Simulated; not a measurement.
## Cl: single-point calculation

System: Cl (1 atom in the cell).
Method: DFT, PBE, PAW with the program's default frozen-core files, scalar-relativistic, no spin polarisation.

It belongs to a series of runs on one base structure; here: volume scaled by 0.75, PAW files. Figures and captions count atoms from 1; the log counts them from 0 in places.

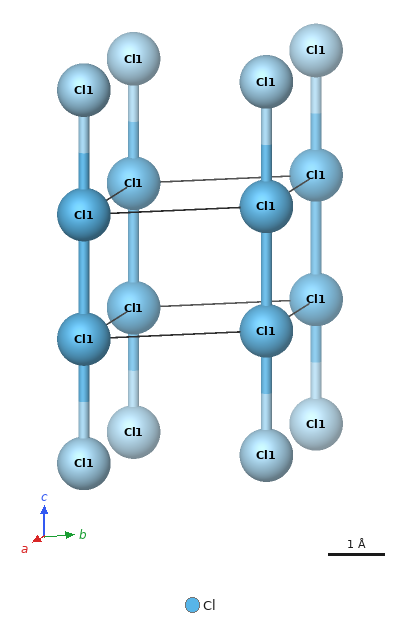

Figure 1. The input geometry (ball-and-stick view of the cell of the calculation, seen slightly off an axis; neighbours outside the cell are drawn fainter; atoms are numbered from 1 in the order of the input).

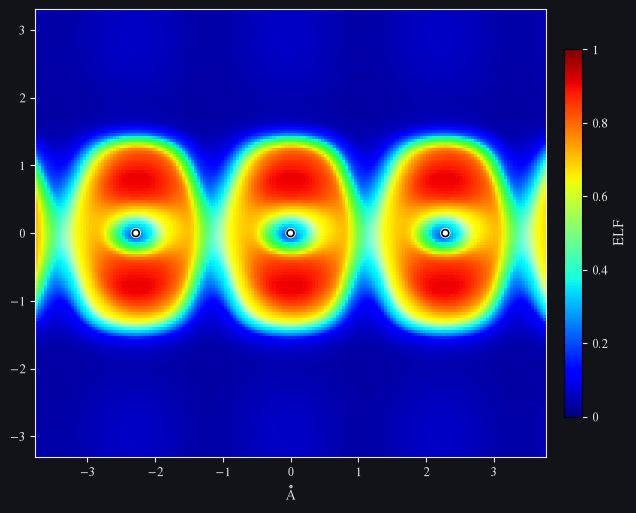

Figure 2. Electron localisation function on the (110) plane of the conventional cell. Circles mark the nuclei in the plane (Cl). The section cuts through Cl sites. Cl–Cl (2.28 Å): the ELF peaks at about 0.75 between the atoms. The fields are those of the smooth PAW valence density.

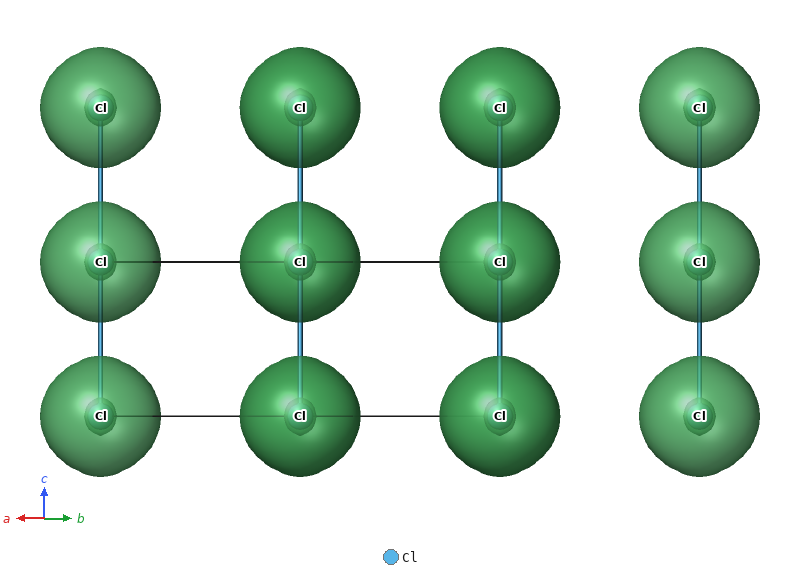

Figure 3. Isosurface of the valence charge density (pseudo) at 0.8 e/Å³ (green), seen along [110]. Sticks mark near contacts. The outline is the cell set on symmetry axes. At this value the density breaks into separate islands; it holds about 55 % of the electrons treated as valence. It is pinched off along the Cl–Cl (2.28 Å) contacts. On the grid the lowest density along these lines, outside the cores, is 0.58 e/Å³ (Cl–Cl, 2.28 Å).

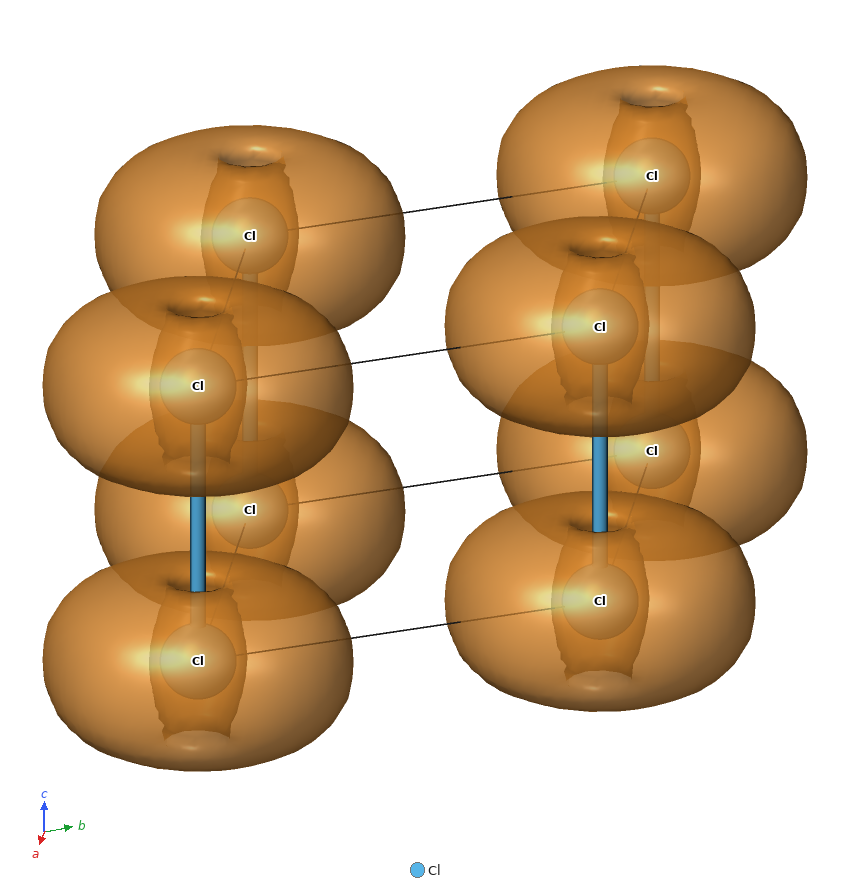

Figure 4. Isosurface of the electron localisation function at 0.75 (orange), seen at an oblique angle. Only the valence region is drawn (cores and ρ < 0.01 e/Å³ removed). Sticks mark near contacts. The outline is the cell set on symmetry axes. Profiles from the grid: Cl–Cl (2.28 Å): the ELF peaks at about 0.75 between the atoms.

These pictures come from the run below.

Input file
```yaml
crystal:
  lattice:
    - [3.4135970153, 0.0, 0.0]
    - [-1.7067985076, 2.9562617335, 0.0]
    - [0.0, 0.0, 2.2848133754]
  atoms:
    - { symbol: Cl, position: [0.0, 0.0, 0.0] }
kpoints:
  mp_grid: { grid: [14, 14, 13] }
scf:
  occupations: { method: fermi_dirac, width: 0.1 }
hamiltonian:
  xc: pbe
  pseudopotentials: { kind: paw }
output:
  forces: true
  stress: true
  eigenvalues: true
  populations: true
  write_density: true
  write_potential: true
  elf: true
  volumetric_format: npy
```

Run as:
```bash
dft run input.yaml --threads 1 --pin off --max-ram 2048MiB --backend cpu --events-out ev --progress --plain --runs-dir out
```

What the program printed
```
Engine: dft, aarch64-unknown-linux-gnu
Pseudopotentials: kind: paw
Pseudopotential: Cl, paw, valence charge 7, recommended cutoff 420 eV (normal), Cl.paw
Functional definition: PBE
  parameter kappa = 0.804
  parameter beta = 0.06672455060314922
  exchange = pbe_x(kappa = kappa, mu = beta*pi^2/3)
  correlation = pbe_c(beta = beta)
Crystal: 1 atoms, lattice volume = 23.057 Å³
Basis set: ecut = 420 eV, 451 PW (Γ), exchange–correlation on 48×48×32 points (8 copies of the dense FFT grid, shifted against one another)
Bands: 8, of which v1, the nominal top of the filled ones, is band 4 counted from 1 (3 counted from 0)
Symmetry: 24 space group operations
Space group: P6/mmm (ITA 191), of the structure as read, at distance tolerance 2.8e-5 Å
k-points: 168 of 2548
Non-local potential: Cl, projectors of the file, l = 0: 2, l = 1: 2, l = 2: 2
PAW form: soft (Blöchl's): semilocal exchange-correlation on the pseudo side does not see the compensation charge
PAW one-centre angular grid: Cl, 110 points (default); XC on 64 Gauss nodes
Initial density: superposition of atomic densities (neutral atoms: chi_scale 0, normalization atom), corrected by the library's trained network
Initial wavefunctions: pseudopotential atomic-orbital guess
Functional: x = pbe(κ = 0.804, μ = 0.2195149727645171), c = pbe(β = 0.06672455060314922)
SCF iter   1: F=—  HF=-1079.298272 eV  |F-HF|=—  |Δ(HF+E_count)|=         —  Δρ=8.46e-3  dr2=1.05e-2  ethr=1.77e-3  ⟨swp⟩=6.6  Hψ=11380  notcnv=0
preconditioner: auto → none  [metal: Δε(μ)=0.031 eV  Ē_g=17.424 eV  σ=0.100 eV  W_gap=0.08  n_scr=6 (ndim 8)  ℏωp=20.5 eV  f_vac=0.007  D(μ)=0.66/eV (n_scr^D=6)  sad-step TF]
SCF iter   2: F=—  HF=-1079.295176 eV  |F-HF|=—  |Δ(HF+E_count)|=   3.10e-3  Δρ=4.83e-3  dr2=3.91e-3  ethr=1.51e-4  ⟨swp⟩=1.0  Hψ=2692  notcnv=0
SCF iter   3: F=—  HF=-1079.293621 eV  |F-HF|=—  |Δ(HF+E_count)|=   1.56e-3  Δρ=6.03e-4  dr2=4.11e-5  ethr=5.58e-5  ⟨swp⟩=2.3  Hψ=1917  notcnv=0
SCF iter   4: F=—  HF=-1079.293619 eV  |F-HF|=—  |Δ(HF+E_count)|=   2.47e-6  Δρ=7.65e-5  dr2=1.36e-6  ethr=5.87e-7  ⟨swp⟩=2.4  Hψ=1879  notcnv=0  defer=4
SCF iter   5: F=—  HF=-1079.293619 eV  |F-HF|=—  |Δ(HF+E_count)|=   4.07e-7  Δρ=2.65e-5  dr2=1.43e-7  ethr=1.94e-8  ⟨swp⟩=2.4  Hψ=1849  notcnv=0  defer=4
SCF iter   6: F=-1079.293619 eV  HF=-1079.293619 eV  |F-HF|=6.91e-10  |Δ(HF+E_count)|=   1.81e-8  Δρ=1.09e-6  dr2=2.15e-10  ethr=1.43e-9  ⟨swp⟩=9.8  Hψ=9213  notcnv=0
SCF 1 converged in 6 iterations: F = -1079.293619 eV  dr2 = 2.15e-10
  greatest PAW one-centre occupation: 0.922 electrons in one spin orbital (limit 2), on the Cl atom at site 0 (counted from 0), in its partial waves of l = 0
SCF converged after 6 iterations
Free energy (F): -1079.293619 eV
Harris-Foulkes:  -1079.293619 eV  (|F-HF|=6.91e-10)
Internal energy: -1079.272573 eV  (E = F + TS)
E sigma→0 (E₀):  -1079.283096 eV
Entropy (-TS):   -0.021046 eV (-21.046 meV/atom)
Fermi energy:    2.722451 eV
--- Per-component energies (eV) ---
  E_band       = -23.181560
  E_kinetic    = 159.752533
  E_local      = -227.177302  (includes V_loc(G=0)·N_el)
  E_nonlocal   = 28.737837
  E_hartree    = 66.384701
  E_xc         = -106.377634
  E_vxc        = -121.023529  (∫ρ·V_xc dr)
  E_paw        = -658.710625  (= ΣΔE_a)
  E_vpaw       = 3.759277  (= ΣTr[D̂ρ^β])
  E_aug_tail   = 0.000094  (compensation charges beyond the density's cutoff)
  E_ewald      = -341.882177
  E_smearing   = -0.021046  (= −TS)
  E_closure    = 0.000000  (closes the sum)
  Σ components = -1079.293619   (vs F -1079.293619, Δ=0.00e0)
--- Forces (eV/Å), atoms counted from 1 ---
  atom   1  Cl    -0.00000000     0.00000000     0.00000000
  max |Σ_I F_I| component: 1.03e-33 eV/Å
--- Stress (GPa, compression-positive) ---
        3.406415       0.000000       0.000000
        0.000000       3.406415       0.000000
        0.000000       0.000000       3.432904
  P = ⅓ Tr σ = 3.4152 GPa (34.152 kbar)
--- Band table (eV; the first three rows and the last of 168) ---
  k-point 0: bands = ["-13.9443", "0.7676", "0.7676", "7.2290", "8.9882", "14.1130", "14.1130", "16.5851"]
  k-point 1: bands = ["-13.8044", "0.8747", "0.8747", "6.1477", "9.2089", "14.2570", "14.2570", "17.7012"]
  k-point 2: bands = ["-13.3892", "1.1864", "1.1864", "3.9038", "9.7326", "14.6830", "14.6830", "20.0562"]
  k-point 167: bands = ["-9.4711", "-3.8161", "1.6358", "1.9323", "10.7994", "11.3905", "17.4736", "18.4040"]
--- Löwdin populations: 1 site ---
  site symbol       q [e]
     0     Cl      6.9619
  spilling = 0.005445 (of n_electrons = 7.000000)
```

File populations.tsv
```
# site	symbol	l	j	q
# orbitals = lowdin
# n_electrons = 7.000000
# spilling = 0.005445
0	Cl	0_3S	-	1.970710
0	Cl	1_3P	-	4.991178
```

File rho_z.tsv
```
# z_ang	rho[e/angstrom^3]
# format = dft-planar-average/11
# lattice	3.413597015	-0.000000000	0.000000000
# lattice	-1.706798508	2.956261734	0.000000000
# lattice	0.000000000	0.000000000	2.284813375
# sites	1
# site	17	0.000000000	0.000000000	0.000000000
0.000000	4.804582e-1
0.142801	4.731344e-1
0.285602	4.455310e-1
0.428403	3.889005e-1
0.571203	3.078748e-1
0.714004	2.253715e-1
0.856805	1.630911e-1
0.999606	1.269667e-1
1.142407	1.152944e-1
1.285208	1.269667e-1
1.428008	1.630911e-1
1.570809	2.253715e-1
1.713610	3.078748e-1
1.856411	3.889005e-1
1.999212	4.455310e-1
2.142013	4.731344e-1
```

File v_z.tsv
```
# z_ang	v_es[eV]	v_tot[eV]
# format = dft-planar-average/11
# xc	pbe
# density_cutoff_ev	1680
# datasets	Cl=:simpson_from_first_knot:soft
# lattice	3.413597015	-0.000000000	0.000000000
# lattice	-1.706798508	2.956261734	0.000000000
# lattice	0.000000000	0.000000000	2.284813375
# sites	1
# site	17	0.000000000	0.000000000	0.000000000
0.000000	-2.196368e0	-1.346563e1
0.142801	-1.847283e0	-1.295166e1
0.285602	-8.278272e-1	-1.143948e1
0.428403	8.019163e-1	-9.102719e0
0.571203	2.861636e0	-6.193642e0
0.714004	4.930340e0	-3.233072e0
0.856805	6.423433e0	-8.612608e-1
0.999606	7.151877e0	4.709216e-1
1.142407	7.367169e0	8.329233e-1
1.285208	7.151877e0	4.709216e-1
1.428008	6.423433e0	-8.612608e-1
1.570809	4.930340e0	-3.233072e0
1.713610	2.861636e0	-6.193642e0
1.856411	8.019163e-1	-9.102719e0
1.999212	-8.278272e-1	-1.143948e1
2.142013	-1.847283e0	-1.295166e1
```

Results in brief

```json
{"quantity": "outcome", "value": "converged"}
{"quantity": "space group (tolerance 0.01 Å)", "value": "P6/mmm (191)"}
{"quantity": "electrons treated", "value": "7"}
{"quantity": "free energy", "value": "−1079.2936 eV"}
{"quantity": "Fermi energy", "value": "2.722 eV"}
{"quantity": "pressure", "value": "3.42 GPa"}
{"quantity": "largest force (length of the vector)", "value": "under 0.001 eV/Å"}
{"quantity": "hardware", "value": "1 thread of Arm Neoverse V1, 24 GiB of memory available, shared host"}
{"quantity": "wall time", "value": "2.5 s"}
{"quantity": "peak memory", "value": "0.28 GiB"}
```

The cell holds an odd number of electrons but the run has no spin polarisation.
